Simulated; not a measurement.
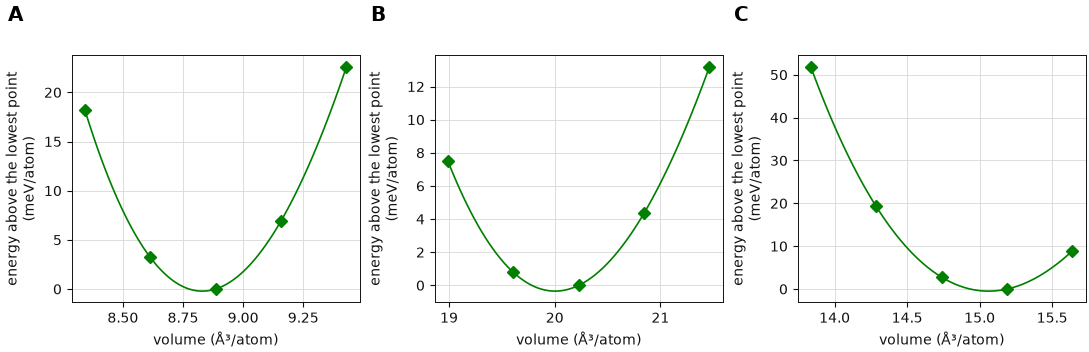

Each panel shows the energy above the lowest point against volume for one of these solids: P, Fd-3m (No. 227); PO₂, Fm-3m (No. 225); PrO, Fm-3m (No. 225).

Method: equation of state of a cubic crystal from periodic Kohn-Sham density functional theory without spin, third-order Birch-Murnaghan fit to the free energies; pressure of the converged LAPW basis (development build). Level: r2SCAN.

### Match the panels to the solids.

A is PO₂ (energy above the lowest point from 0.0 meV/atom to 22.6 meV/atom, V0 8.83 Å³/atom, B0 200 GPa); B is P (energy above the lowest point from 0.0 meV/atom to 13.2 meV/atom, V0 20 Å³/atom, B0 45.2 GPa); C is PrO (energy above the lowest point from 0.0 meV/atom to 51.9 meV/atom, V0 15.06 Å³/atom, B0 145 GPa).

For P, limits of the calculation: cubic model structure, not the ambient form.

For PO₂, limits of the calculation: cubic model structure, not the ambient form; modest k-mesh, values are not fully converged in k.

For PrO, limits of the calculation: open f shell treated without spin; open f shell, state may not be the lowest.
